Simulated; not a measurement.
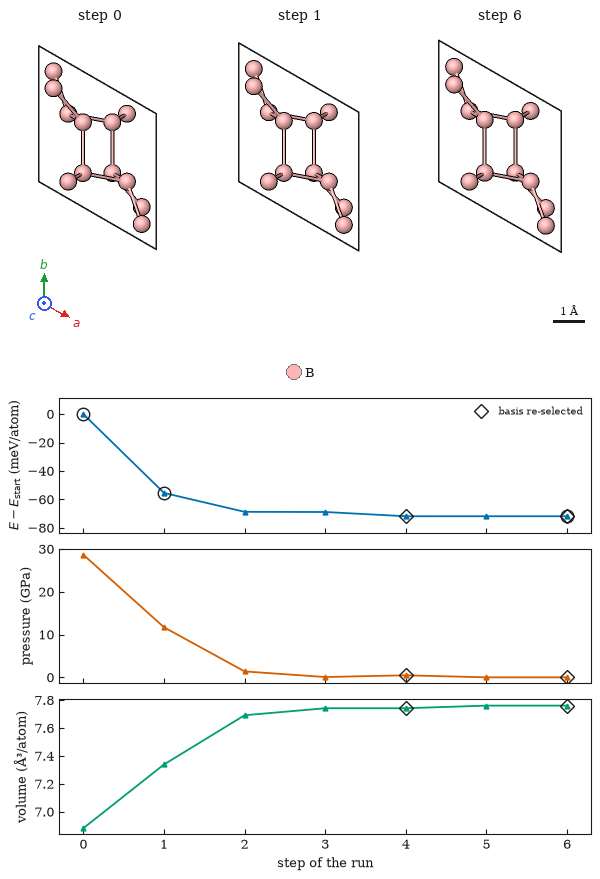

Frames of a relaxation of crystalline B (a generated structure, set up in Ia-3d) (coarse preliminary run), marked on the history of the run. Style: ball-and-stick. Shown: the cell of the calculation, along the c axis.

Computed with DFT PBE, scalar-relativistic, plane waves, PAW. Set-up: plane-wave cutoff 420 eV; k-point mesh 4 × 4 × 4; occupations gaussian; smearing width 0.1 eV; no spin polarisation; cell and atoms relaxed; force threshold 0.04 eV/Å; at most 70 steps.

**Describe the path.**

Over 4 accepted moves (6 points after the start) the energy falls by 71.8 meV per atom. All forces vanish by symmetry, so only the cell relaxes. The pressure goes from 28.66 to 0.02 GPa. The SCF was repeated twice at an unchanged geometry on a basis and grid sized afresh for the cell, which shifted the energy by 3.0 meV per atom at most. No atom moves by more than 0.005 Å relative to the cell. The drawn cell changes as follows: a = b = c 4.752 → 4.946 Å (+4.1 %); the volume changes by +12.8 %. Among the contacts that change: B–B 1.680 → 1.749 Å. The space group stays Ia-3d (No. 230). The run took 17 s on 1 thread of Arm Neoverse N1, with other jobs on the host, peak memory 0.33 GiB. Energy changes below include the shifts from bases selected anew. From step 0 to 1: volume +6.6 %, energy −55.4 meV per atom. From step 1 to 6: volume +5.7 %, energy −16.4 meV per atom.

```json
{"step": "0", "E − E(0), meV/atom": "0.00", "pressure, GPa": "28.66", "volume, Å³/atom": "6.883", "note": ""}
{"step": "1", "E − E(0), meV/atom": "-55.41", "pressure, GPa": "11.72", "volume, Å³/atom": "7.339", "note": ""}
{"step": "2", "E − E(0), meV/atom": "-68.70", "pressure, GPa": "1.39", "volume, Å³/atom": "7.692", "note": ""}
{"step": "3", "E − E(0), meV/atom": "-68.82", "pressure, GPa": "0.09", "volume, Å³/atom": "7.742", "note": ""}
{"step": "4", "E − E(0), meV/atom": "-71.81", "pressure, GPa": "0.49", "volume, Å³/atom": "7.742", "note": "same geometry, new basis"}
{"step": "5", "E − E(0), meV/atom": "-71.80", "pressure, GPa": "0.01", "volume, Å³/atom": "7.761", "note": ""}
{"step": "6", "E − E(0), meV/atom": "-71.81", "pressure, GPa": "0.02", "volume, Å³/atom": "7.761", "note": "same geometry, new basis"}
```
